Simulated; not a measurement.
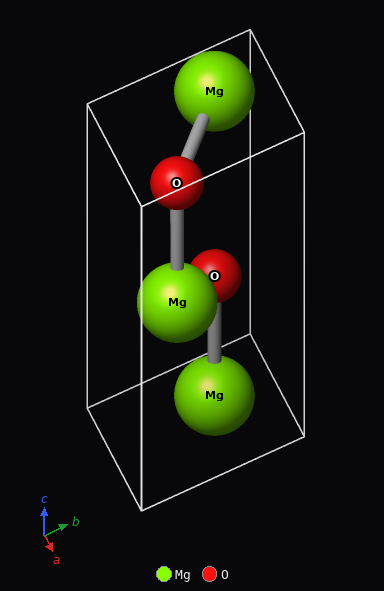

Ball-and-stick representation of a periodic structure, projected from a general direction. One simulation cell is framed, with atoms on its boundary repeated.

The run was set up as follows:
```yaml
crystal:
  lattice:
    - [3.2224529085, 0.0, 0.0]
    - [-1.6112264543, 2.8476796748, 0.0]
    - [0.0, 0.0, 5.0343661375]
  atoms:
    - { symbol: Mg, position: [0.3346460217, 0.6692920434, -0.0086420042] }
    - { symbol: Mg, position: [0.6653539783, 0.3307079566, 0.4913579958] }
    - { symbol: O, position: [0.3349960298, 0.6699920597, 0.3836420042] }
    - { symbol: O, position: [0.6650039702, 0.3300079403, 0.8836420042] }
kpoints:
  mp_grid: { grid: [12, 12, 6] }
  band_path:
    path:
      - [0.0, 0.0, 0.0]
      - [0.5, 0.0, 0.0]
      - [0.3333333333, 0.3333333333, 0.0]
      - [0.0, 0.0, 0.5]
      - [0.5, 0.0, 0.5]
      - [0.3333333333, 0.3333333333, 0.5]
    npoints: 1
hamiltonian:
  xc: pbe
scf:
  occupations: { method: fermi_dirac, width: 0.02 }
  n_extra_bands: 5
output:
  forces: true
  stress: true
  eigenvalues: true
  write_density: true
  write_potential: true
  elf: true
  volumetric_format: npy
```
Run as:
```sh
dft run input.yaml --threads 4 --pin off --max-ram 4608MiB --backend cpu --events-out ev --progress --plain --runs-dir out
```

Computational set-up: DFT, PBE, plane waves, PAW, 420 eV cutoff, k-grid 12×12×6, Fermi-Dirac smearing of 0.02 eV, no spin polarisation.

Does it come out as a metal, or with a gap?

An insulator at this level, with a gap of 3.70 eV, direct.

Which way would the volume go on relaxing?

The computed pressure is 6.8 GPa (compressed: it would expand). The stress isn't hydrostatic: its largest component is 8.2 GPa in size.

The model was built from a structure type filled with these elements by a generator (whether the compound takes this form wasn't checked). The cell was then strained or its atoms displaced on purpose. It was the input of a calculation with the program.

At this level of theory the cell isn't at rest (compressed, at 7 GPa), so its distances can differ from those at equilibrium, the more so the softer the solid.

The PBE single point behind this (4 atoms in its input) took 4.8 s on 4 threads of Arm Neoverse V1, with a peak memory of 0.46 GiB. The host was shared, so the time is rough. The program was a development build.
